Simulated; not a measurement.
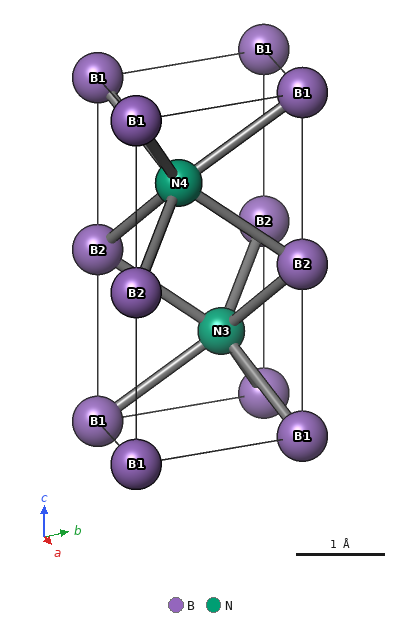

The structure as given in the input (ball-and-stick view of the cell of the calculation, seen slightly off an axis; atoms are numbered from 1 in the order of the input). Near neighbours in the crystal (not all of them lie inside the picture): B has 6 N at 1.75 Å; N has 6 B at 1.75 Å.

Geometry relaxation, with input and output: BN

The run: geometry relaxation of BN (P6₃/mmc, 4 atoms in the cell). Method and program: DFT, r2SCAN+rVV10, plane waves, PAW, no spin polarisation.

The structure was built on a prototype by a generator. The geometry comes from this level: PBEsol. Figures and captions count atoms from 1; the log counts them from 0 in places.

**The program's output**
```
Engine: dft, x86_64-unknown-linux-gnu
Pseudopotentials: kind: paw
Pseudopotential: B, paw, valence charge 3, recommended cutoff 500 eV (meta_gga), B.paw
Pseudopotential: N, paw, valence charge 5, recommended cutoff 500 eV (meta_gga), N.paw
Functional definition: r2SCAN+rVV10
  parameter k0 = 0.174
  parameter k1 = 0.065
  parameter a1 = 4.9479
  exchange = r2scan_x(k0 = k0, k1 = k1, a1 = a1)
  correlation = r2scan_c + rvv10(11.95, 0.0093)
Crystal: 4 atoms, lattice volume = 21.382 Å³
Basis set: ecut = 500 eV, 549 PW (Γ), exchange–correlation on 96×96×144 points (64 copies of the dense FFT grid, shifted against one another)
Bands: 12, of which v1, the nominal top of the filled ones, is band 8 counted from 1 (7 counted from 0)
Symmetry: 24 space group operations
Space group: P63/mmc (ITA 194), of the structure as read, at distance tolerance 2.8e-5 Å
k-points: 76 of 864
Non-local potential: B, projectors of the file, l = 0: 2, l = 1: 2, l = 2: 1
Non-local potential: N, projectors of the file, l = 0: 2, l = 1: 2, l = 2: 1
PAW form: soft (Blöchl's): semilocal exchange-correlation on the pseudo side does not see the compensation charge
rVV10 density: all electrons in the spheres
PAW frozen core: B, regenerated for the run's functional (the file was generated under x = pbe(κ = 0.804, μ = 0.2195149727645171), c = pbe(β = 0.06672455060314922))
PAW frozen core: N, regenerated for the run's functional (the file was generated under x = pbe(κ = 0.804, μ = 0.2195149727645171), c = pbe(β = 0.06672455060314922))
PAW one-centre angular grid: B, 302 points (default); XC on 160 Gauss nodes
PAW one-centre angular grid: N, 302 points (default); XC on 160 Gauss nodes
Initial density: superposition of atomic densities (neutral atoms: chi_scale 0, normalization atom), corrected by the library's trained network
Initial wavefunctions: pseudopotential atomic-orbital guess
Functional: x = r2scan, c = r2scan + rvv10(b = 11.95, C = 0.0093); τ floored in thin density (d = 2e-4 eV/Å³)
SCF iter   1: F=—  HF=-1079.785330 eV  |F-HF|=—  |Δ(HF+E_count)|=         —  Δρ=2.50e-2  dr2=1.23e-1  dr2_τ=5.00e-1  ethr=1.77e-3  ⟨swp⟩=6.0  Hψ=5532  notcnv=0
preconditioner: auto → none  [insulator: Δε(μ)=1.969 eV  Ē_g=17.036 eV  σ=0.030 eV  W_gap=1.00  n_scr=2 (ndim 8)  ℏωp=32.1 eV  f_vac=0.000  D(μ)=0.00/eV (n_scr^D=0)  ε∞_Penn≈4.6]
SCF iter   2: F=—  HF=-1079.973999 eV  |F-HF|=—  |Δ(HF+E_count)|=   1.89e-1  Δρ=8.97e-3  dr2=5.99e-3  dr2_τ=3.67e-3  ethr=7.67e-4  ⟨swp⟩=2.0  Hψ=2371  notcnv=0
SCF iter   3: F=—  HF=-1079.974580 eV  |F-HF|=—  |Δ(HF+E_count)|=   5.82e-4  Δρ=3.96e-3  dr2=1.43e-3  dr2_τ=1.12e-4  ethr=3.75e-5  ⟨swp⟩=2.8  Hψ=1758  notcnv=0
SCF iter   4: F=—  HF=-1079.974605 eV  |F-HF|=—  |Δ(HF+E_count)|=   2.46e-5  Δρ=4.95e-4  dr2=4.48e-5  dr2_τ=3.11e-6  ethr=8.94e-6  ⟨swp⟩=2.5  Hψ=1645  notcnv=0
SCF iter   5: F=—  HF=-1079.974595 eV  |F-HF|=—  |Δ(HF+E_count)|=   9.72e-6  Δρ=7.58e-5  dr2=5.29e-7  dr2_τ=5.48e-8  ethr=2.80e-7  ⟨swp⟩=2.2  Hψ=1432  notcnv=0
SCF iter   6: F=-1079.974596 eV  HF=-1079.974596 eV  |F-HF|=2.57e-8  |Δ(HF+E_count)|=   5.87e-7  Δρ=1.88e-5  dr2=6.02e-8  dr2_τ=2.24e-9  ethr=6.25e-10  ⟨swp⟩=4.5  Hψ=3126  notcnv=0
SCF 1 converged in 6 iterations: F = -1079.974596 eV  dr2 = 6.02e-8
  greatest PAW one-centre occupation: 0.803 electrons in one spin orbital (limit 2), on the N atom at site 3 (counted from 0), in its partial waves of l = 0
relax step   1: F+E_penalty+E_count = -1079.97459576 eV  Δ(F+E_penalty+E_count) = +0.000e0 eV  max|allowed force component| = 5.736e-16 eV/Å  Δτ_max = 0.0000 Å  P = +1.327 GPa  Ω = 21.382 Å³  (6 SCF iters, dr2 threshold 1.00e-7 eV, accepted)
Crystal: 4 atoms, lattice volume = 21.426 Å³
rVV10 density: all electrons in the spheres
Initial density: handed on by an earlier stage of this run
Initial wavefunctions: those handed on with the density
iter 1 solved again at ethr=1.05e-6 eV; its pass at ethr=3.10e-3 eV (dr2=1.68e-4 eV) is discarded
SCF iter   1: F=—  HF=-1079.975353 eV  |F-HF|=—  |Δ(HF+E_count)|=         —  Δρ=1.17e-3  dr2=1.45e-4  dr2_τ=1.09e-4  ethr=1.05e-6  ⟨swp⟩=2.3  Hψ=6410  notcnv=0
automatic band count: iteration 1 solves 11 bands in place of 12: the levels show a gap, and the empty bands left out lie too high to hold charge; the band table lists the bands solved (type scf.n_extra_bands for more)
preconditioner: auto → none  [insulator: Δε(μ)=1.842 eV  Ē_g=16.310 eV  σ=0.030 eV  W_gap=1.00  n_scr=2 (ndim 8)  ℏωp=32.1 eV  f_vac=0.000  D(μ)=0.00/eV (n_scr^D=0)  ε∞_Penn≈4.9]
SCF iter   2: F=—  HF=-1079.975393 eV  |F-HF|=—  |Δ(HF+E_count)|=   4.07e-5  Δρ=4.94e-4  dr2=1.51e-5  dr2_τ=3.96e-6  ethr=9.07e-7  ⟨swp⟩=2.1  Hψ=1352  notcnv=0
SCF iter   3: F=—  HF=-1079.975396 eV  |F-HF|=—  |Δ(HF+E_count)|=   2.49e-6  Δρ=2.16e-4  dr2=2.73e-6  dr2_τ=1.96e-7  ethr=9.43e-8  ⟨swp⟩=2.1  Hψ=1441  notcnv=0
SCF iter   4: F=-1079.975397 eV  HF=-1079.975397 eV  |F-HF|=1.15e-10  |Δ(HF+E_count)|=   1.09e-6  Δρ=1.75e-5  dr2=2.97e-8  dr2_τ=2.56e-9  ethr=2.50e-9  ⟨swp⟩=2.9  Hψ=3469  notcnv=0
SCF 2 converged in 4 iterations: F = -1079.975397 eV  dr2 = 2.97e-8
relax step   2: F+E_penalty+E_count = -1079.97539706 eV  Δ(F+E_penalty+E_count) = -8.013e-4 eV  max|allowed force component| = 6.846e-16 eV/Å  Δτ_max = 0.0000 Å  P = +0.621 GPa  Ω = 21.426 Å³  energy of the carried Pulay correction = -2.522e-5 eV  (4 SCF iters, dr2 threshold 4.00e-7 eV, accepted)
Crystal: 4 atoms, lattice volume = 21.441 Å³
rVV10 density: all electrons in the spheres
iter 1 solved again at ethr=3.37e-8 eV; its pass at ethr=3.10e-3 eV (dr2=5.40e-6 eV) is discarded
SCF iter   1: F=—  HF=-1079.975486 eV  |F-HF|=—  |Δ(HF+E_count)|=         —  Δρ=2.15e-4  dr2=4.58e-6  dr2_τ=7.31e-6  ethr=3.37e-8  ⟨swp⟩=2.2  Hψ=6358  notcnv=0
automatic band count: iteration 1 solves 11 bands in place of 12: the levels show a gap, and the empty bands left out lie too high to hold charge; the band table lists the bands solved (type scf.n_extra_bands for more)
preconditioner: auto → none  [insulator: Δε(μ)=1.834 eV  Ē_g=16.303 eV  σ=0.030 eV  W_gap=1.00  n_scr=2 (ndim 8)  ℏωp=32.1 eV  f_vac=0.000  D(μ)=0.00/eV (n_scr^D=0)  ε∞_Penn≈4.9]
SCF iter   2: F=—  HF=-1079.975491 eV  |F-HF|=—  |Δ(HF+E_count)|=   5.75e-6  Δρ=1.07e-4  dr2=1.06e-6  dr2_τ=2.45e-8  ethr=2.86e-8  ⟨swp⟩=2.5  Hψ=1466  notcnv=0
SCF iter   3: F=-1079.975491 eV  HF=-1079.975491 eV  |F-HF|=1.35e-8  |Δ(HF+E_count)|=   5.67e-8  Δρ=1.18e-5  dr2=2.33e-8  dr2_τ=1.77e-9  ethr=2.50e-9  ⟨swp⟩=4.1  Hψ=2968  notcnv=0
SCF 3 converged in 3 iterations: F = -1079.975491 eV  dr2 = 2.33e-8
relax step   3: F+E_penalty+E_count = -1079.97549142 eV  Δ(F+E_penalty+E_count) = -9.437e-5 eV  max|allowed force component| = 1.480e-16 eV/Å  Δτ_max = 0.0000 Å  P = +0.324 GPa  Ω = 21.441 Å³  energy of the carried Pulay correction = -3.424e-5 eV  (3 SCF iters, dr2 threshold 4.00e-7 eV, accepted)
Crystal: 4 atoms, lattice volume = 21.459 Å³
rVV10 density: all electrons in the spheres
iter 1 solved again at ethr=2.63e-8 eV; its pass at ethr=3.10e-3 eV (dr2=4.21e-6 eV) is discarded
SCF iter   1: F=—  HF=-1079.975494 eV  |F-HF|=—  |Δ(HF+E_count)|=         —  Δρ=1.49e-4  dr2=3.56e-6  dr2_τ=8.11e-6  ethr=2.63e-8  ⟨swp⟩=2.5  Hψ=6161  notcnv=0
automatic band count: iteration 1 solves 11 bands in place of 12: the levels show a gap, and the empty bands left out lie too high to hold charge; the band table lists the bands solved (type scf.n_extra_bands for more)
preconditioner: auto → none  [insulator: Δε(μ)=1.826 eV  Ē_g=16.292 eV  σ=0.030 eV  W_gap=1.00  n_scr=2 (ndim 8)  ℏωp=32.1 eV  f_vac=0.000  D(μ)=0.00/eV (n_scr^D=0)  ε∞_Penn≈4.9]
SCF iter   2: F=—  HF=-1079.975500 eV  |F-HF|=—  |Δ(HF+E_count)|=   6.68e-6  Δρ=5.52e-5  dr2=4.37e-7  dr2_τ=8.21e-8  ethr=2.22e-8  ⟨swp⟩=2.0  Hψ=1420  notcnv=0
SCF iter   3: F=-1079.975500 eV  HF=-1079.975500 eV  |F-HF|=5.05e-9  |Δ(HF+E_count)|=   8.14e-8  Δρ=1.84e-5  dr2=4.64e-8  dr2_τ=6.84e-9  ethr=2.50e-9  ⟨swp⟩=4.0  Hψ=2844  notcnv=0
SCF 4 converged in 3 iterations: F = -1079.975500 eV  dr2 = 4.64e-8
relax step   4: F+E_penalty+E_count = -1079.97550028 eV  Δ(F+E_penalty+E_count) = -8.853e-6 eV  max|allowed force component| = 5.181e-16 eV/Å  Δτ_max = 0.0000 Å  P = +0.000 GPa  Ω = 21.459 Å³  energy of the carried Pulay correction = -4.460e-5 eV  (3 SCF iters, dr2 threshold 4.00e-7 eV, accepted)
rVV10 density: all electrons in the spheres
Initial wavefunctions: pseudopotential atomic-orbital guess (no wavefunctions were taken with the density)
iter 1 solved again at ethr=2.21e-8 eV; its pass at ethr=3.10e-3 eV (dr2=3.54e-6 eV) is discarded
SCF iter   1: F=—  HF=-1079.975537 eV  |F-HF|=—  |Δ(HF+E_count)|=         —  Δρ=2.24e-5  dr2=5.02e-8  dr2_τ=1.87e-8  ethr=2.21e-8  ⟨swp⟩=3.8  Hψ=8399  notcnv=0
preconditioner: auto → none  [insulator: Δε(μ)=1.827 eV  Ē_g=16.849 eV  σ=0.030 eV  W_gap=1.00  n_scr=2 (ndim 8)  ℏωp=32.1 eV  f_vac=0.000  D(μ)=0.00/eV (n_scr^D=0)  ε∞_Penn≈4.6]
SCF iter   2: F=—  HF=-1079.975537 eV  |F-HF|=—  |Δ(HF+E_count)|=   1.76e-8  Δρ=1.12e-5  dr2=9.75e-9  dr2_τ=2.82e-9  ethr=3.14e-10  ⟨swp⟩=2.4  Hψ=1493  notcnv=0
SCF iter   3: F=—  HF=-1079.975537 eV  |F-HF|=—  |Δ(HF+E_count)|=   9.25e-9  Δρ=3.78e-6  dr2=2.07e-9  dr2_τ=4.03e-10  ethr=6.09e-11  ⟨swp⟩=2.5  Hψ=1553  notcnv=0
SCF iter   4: F=-1079.975537 eV  HF=-1079.975537 eV  |F-HF|=2.39e-11  |Δ(HF+E_count)|=  2.06e-10  Δρ=5.30e-7  dr2=1.61e-11  dr2_τ=3.26e-12  ethr=1.00e-12  ⟨swp⟩=3.4  Hψ=3935  notcnv=0
SCF 5 converged in 4 iterations: F = -1079.975537 eV  dr2 = 1.61e-11
relax step   5: F+E_penalty+E_count = -1079.97553747 eV  Δ(F+E_penalty+E_count) = -3.719e-5 eV  max|allowed force component| = 6.476e-16 eV/Å  Δτ_max = 0.0000 Å  P = +0.001 GPa  Ω = 21.459 Å³  stress off target by 1.90e-3 GPa  SCF on the basis re-selected at this cell (its energy is not comparable with the rows above)  (4 SCF iters)
```

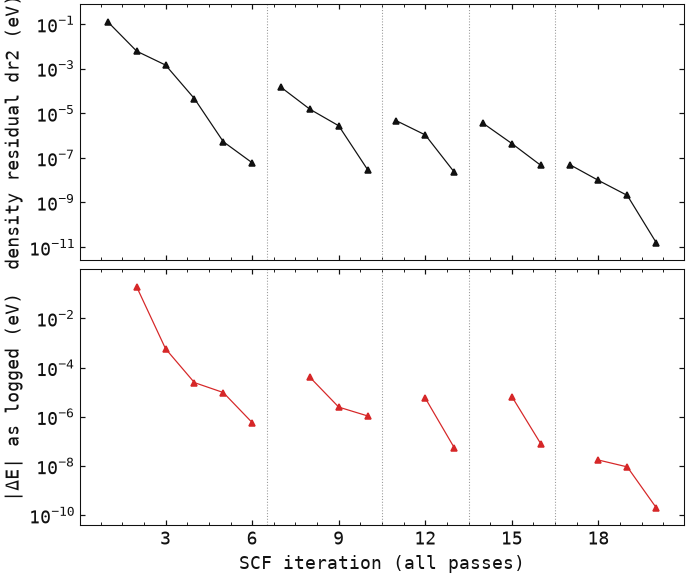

Convergence of the self-consistent field: density residual dr2 and size of the energy change against the SCF iteration. The dotted lines part the SCF passes of the relaxation: geometry steps, rejected trials and re-solves on a re-selected basis. The 5 passes take 3 to 6 iterations each, 20 in all.

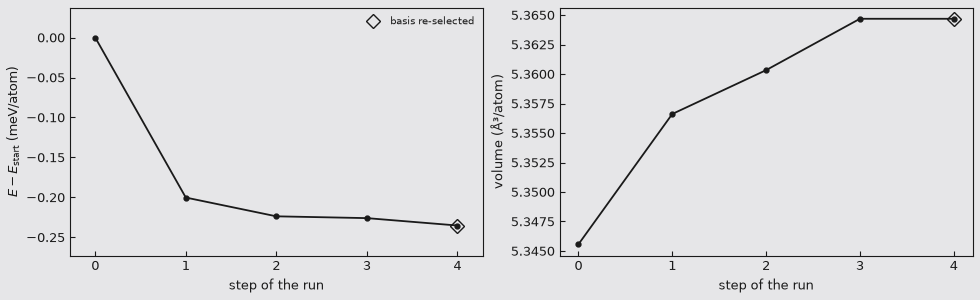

Progress of the relaxation, step by step (the first geometry is step 0 here and step 1 in the log). After 3 geometry steps the energy has fallen by 0.2 meV per atom. All forces vanish by symmetry, so only the cell relaxes. Pressure: 1.33 GPa at the start and 0.00 GPa at the end. The atoms keep their places relative to the cell (all moves are under 0.005 Å). Cell: a = b 2.483 → 2.489 Å (+0.2 %), c 4.004 → 3.999 Å (−0.1 %). Volume +0.4 %. The space group stays P6_3/mmc (No. 194). A last SCF at the same geometry on a re-selected plane-wave basis shifts the energy by next to nothing (0.0 meV per atom). (Atoms are counted from 1 in the order of the input.)

```
basis re-selected at this cell: Δ(F+E_penalty+E_count) = -3.719e-5 eV, ΔP = +0.001 GPa vs the last step (what re-selecting the basis moved, of the pressure what is left beyond the Pulay correction that the steps carried, after the strain that the cell walked since its last selection, with what the two solves' SCF thresholds leave and, on support functions, any second-order correction that the steps lacked; it is no measure of the basis error at this ecutwfc). This SCF's stress stands 1.90e-3 GPa from its target on what of the cell is left free (relax.cell.stress_tol is 5.00e-2 GPa) and its largest allowed force component is 6.48e-16 eV/Å (relax.f_tol is 1.00e-2 eV/Å): within both
SCF converged after 4 iterations
Free energy (F): -1079.975537 eV
Harris-Foulkes:  -1079.975537 eV  (|F-HF|=2.39e-11)
Internal energy: -1079.975537 eV  (E = F + TS)
E sigma→0 (E₀):  -1079.975537 eV
Fermi energy:    15.163387 eV
--- Per-component energies (eV) ---
  E_band       = 82.479156
  E_kinetic    = 367.673693
  E_local      = -257.427037  (includes V_loc(G=0)·N_el)
  E_nonlocal   = 109.854797
  E_hartree    = 73.897950
  E_xc         = -183.220444
  E_vxc        = -255.258205  (∫ρ·V_xc dr)
  E_paw        = -417.355496  (= ΣΔE_a)
  E_vpaw       = -44.570422  (= ΣTr[D̂ρ^β])
  E_aug_tail   = 0.000029  (compensation charges beyond the density's cutoff)
  E_vtau       = 14.410382  (kinetic-family band-sum trace: ∫τ·v_τ [+ j·A + Jᵃ·Aᵃ] dr)
  E_ewald      = -773.303016
  E_core_change = -0.096013  (= ΣΔE_core)
  E_smearing   = -0.000000  (= −TS)
  E_closure    = 0.000000  (closes the sum)
  Σ components = -1079.975537   (vs F -1079.975537, Δ=0.00e0)
--- Forces (eV/Å), atoms counted from 1 ---
  atom   1  B      0.00000000    -0.00000000     0.00000000
  atom   2  B      0.00000000     0.00000000    -0.00000000
  atom   3  N      0.00000000    -0.00000000     0.00000000
  atom   4  N     -0.00000000     0.00000000    -0.00000000
  max |Σ_I F_I| component: 7.40e-17 eV/Å
--- Stress (GPa, compression-positive) ---
        0.001896      -0.000000      -0.000000
       -0.000000       0.001896      -0.000000
       -0.000000      -0.000000      -0.000301
  P = ⅓ Tr σ = 0.0012 GPa (0.012 kbar)
--- Relaxed structure (4 steps of the walk, 4 accepted, 1 SCFs on fresh bases) ---
  F+E_penalty+E_count = -1079.97553747 eV   max|allowed force component| = 6.476e-16 eV/Å   (the final SCF, on the basis selected at the relaxed cell)
  cell:  # Å, volume = 21.4587 Å³
    - [2.4891583727141016, -2.8936707602430064e-11, 0.0]
    - [-1.2445791863319906, 2.155674384827614, 0.0]
    - [0.0, 0.0, 3.999158454119791]
  atoms:
    - { symbol: B, position: [1.3418447184904906e-35, -1.3759985634831361e-35, 0.0] }
    - { symbol: B, position: [-2.533295411216409e-37, -1.2827105252980204e-35, 0.5000000000000001] }
    - { symbol: N, position: [0.33333333333333337, 0.6666666666666669, 0.25000000000000006] }
    - { symbol: N, position: [0.6666666666666667, 0.3333333333333333, 0.7500000000000001] }
```

**Trajectory as extended XYZ (Å, eV, eV/Å), 5 frames, from step=1 to step=5**
```
4
Lattice="2.4832 0.0000 0.0000 -1.2416 2.1505 0.0000 0.0000 0.0000 4.0040" Properties=species:S:1:pos:R:3:forces:R:3 step=1 energy=-1079.97460 pressure_GPa=1.33
B     0.0000    0.0000    0.0000    0.0000   0.0000   0.0000
B     0.0000    0.0000    2.0020    0.0000   0.0000   0.0000
N     0.0000    1.4337    1.0010    0.0000   0.0000   0.0000
N     1.2416    0.7168    3.0030    0.0000   0.0000   0.0000
4
Lattice="2.4888 0.0000 0.0000 -1.2444 2.1554 0.0000 0.0000 0.0000 3.9943" Properties=species:S:1:pos:R:3:forces:R:3 step=2 energy=-1079.97540 pressure_GPa=0.62
B     0.0000    0.0000    0.0000    0.0000   0.0000   0.0000
B     0.0000    0.0000    1.9971    0.0000   0.0000   0.0000
N     0.0000    1.4369    0.9986    0.0000   0.0000   0.0000
N     1.2444    0.7185    2.9957    0.0000   0.0000   0.0000
4
Lattice="2.4886 0.0000 0.0000 -1.2443 2.1552 0.0000 0.0000 0.0000 3.9976" Properties=species:S:1:pos:R:3:forces:R:3 step=3 energy=-1079.97549 pressure_GPa=0.32
B     0.0000    0.0000    0.0000    0.0000   0.0000   0.0000
B     0.0000    0.0000    1.9988    0.0000   0.0000   0.0000
N     0.0000    1.4368    0.9994    0.0000   0.0000   0.0000
N     1.2443    0.7184    2.9982    0.0000   0.0000   0.0000
4
Lattice="2.4892 0.0000 0.0000 -1.2446 2.1557 0.0000 0.0000 0.0000 3.9992" Properties=species:S:1:pos:R:3:forces:R:3 step=4 energy=-1079.97550 pressure_GPa=0.00
B     0.0000    0.0000    0.0000    0.0000   0.0000   0.0000
B     0.0000    0.0000    1.9996    0.0000   0.0000   0.0000
N     0.0000    1.4371    0.9998    0.0000   0.0000   0.0000
N     1.2446    0.7186    2.9994    0.0000   0.0000   0.0000
4
Lattice="2.4892 0.0000 0.0000 -1.2446 2.1557 0.0000 0.0000 0.0000 3.9992" Properties=species:S:1:pos:R:3:forces:R:3 step=5 energy=-1079.97554 pressure_GPa=0.00
B     0.0000    0.0000    0.0000    0.0000   0.0000   0.0000
B     0.0000    0.0000    1.9996    0.0000   0.0000   0.0000
N     0.0000    1.4371    0.9998    0.0000   0.0000   0.0000
N     1.2446    0.7186    2.9994    0.0000   0.0000   0.0000
```

The run was set up as follows.

**The input**
```yaml
crystal:
  lattice:
    - [2.4832054955, 0.0, 0.0]
    - [-1.2416027477, 2.1505190419, 0.0]
    - [0.0, 0.0, 4.0040352848]
  atoms:
    - { symbol: B, position: [0.0, 0.0, 0.0] }
    - { symbol: B, position: [0.0, 0.0, 0.5] }
    - { symbol: "N", position: [0.3333333333, 0.6666666667, 0.25] }
    - { symbol: "N", position: [0.6666666667, 0.3333333333, 0.75] }
kpoints:
  mp_grid: { grid: [12, 12, 6] }
hamiltonian:
  xc: r2scan
  dispersion: rvv10
scf:
  occupations: { method: fermi_dirac, width: 0.03 }
relax:
  f_tol: 0.01
  cell: {}
  max_steps: 120
```

Launch command:
```bash
dft run input.yaml --threads 2 --pin off --max-ram 2211MiB --backend cpu --events-out ev --progress --plain --runs-dir out
```

**Key numbers**

```json
{"quantity": "outcome", "value": "converged"}
{"quantity": "space group (tolerance 0.01 Å)", "value": "P6₃/mmc (194)"}
{"quantity": "electrons treated", "value": "16"}
{"quantity": "free energy", "value": "−1079.9755 eV"}
{"quantity": "Fermi energy", "value": "15.163 eV"}
{"quantity": "pressure", "value": "0.00 GPa"}
{"quantity": "final volume", "value": "21.46 Å³"}
{"quantity": "largest force (length of the vector) at the end", "value": "under 0.001 eV/Å"}
{"quantity": "final cell", "value": "a = 2.489 Å, b = 2.489 Å, c = 3.999 Å, α = 90.00°, β = 90.00°, γ = 120.00°"}
{"quantity": "hardware", "value": "2 threads of Intel Xeon @ 2.50GHz (Skylake/Cascade Lake), 189 GiB of memory available, shared host"}
{"quantity": "wall time", "value": "27 s (CPU time 40 s)"}
{"quantity": "peak memory", "value": "0.44 GiB"}
```
